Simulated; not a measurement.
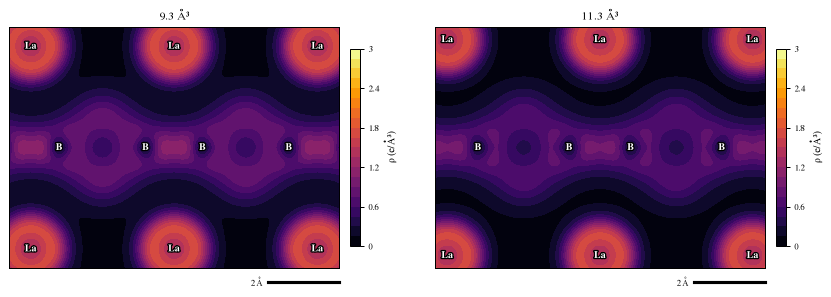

LaB$_{6}$. The valence pseudo-density of cells scaled evenly to different volumes (given per atom above each panel), on the (011) plane of each (indices in the axes of the cell below), at one length scale and on one colour scale.

A generated structure, not necessarily the stable one; computed without spin polarisation.

Computed with DFT PBE, scalar-relativistic, plane waves, PAW.

The largest cell:

```
La B
1.0
     4.28899    0.00000    0.00000
     0.00000    4.28899    0.00000
     0.00000    0.00000    4.28899
La B
1 6
Direct
  0.50000 0.50000 0.50000
  0.70139 0.00000 0.00000
  0.29861 0.00000 0.00000
  0.00000 0.00000 0.70139
  0.00000 0.00000 0.29861
  0.00000 0.29861 0.00000
  0.00000 0.70139 0.00000
```

| volume (Å³/atom) | B–B contact in the plane (Å) | ρ at its midpoint (e/Å³) | pressure (GPa) | 
| --- | --- | --- | --- |
| 9.32 | 1.600 | 1.129 | 19.5 | 
| 10.25 | 1.661 | ? | ? | 
| 11.27 | 1.728 | 0.917 | −13.9 | 

Q: What values belong in the row with question marks?

A: Over the known rows ln ρ falls by 1.62 per Å of B–B distance (the line through the two), which gives 1.022 e/Å³ at 1.661 Å; the calculation gives 1.023 e/Å³. For the pressure, a straight line in volume between the neighbouring rows gives 3.6 GPa; the calculation gives 0.0, lower because pressure rises ever faster on compression.

Wall times with 7 atoms in the input: PBE relaxation (2 runs), 7.1 to 8.2 s each; PBE single point, 40 s. They ran on one thread of Intel Xeon 6975P-C (Granite Rapids). Launch command: `dft run input.yaml --threads 1 --pin off --max-ram 2560MiB --backend cpu --events-out ev --progress --plain --runs-dir out`. This isn't a like-for-like benchmark. The hosts were shared with other jobs. The program was a development build.
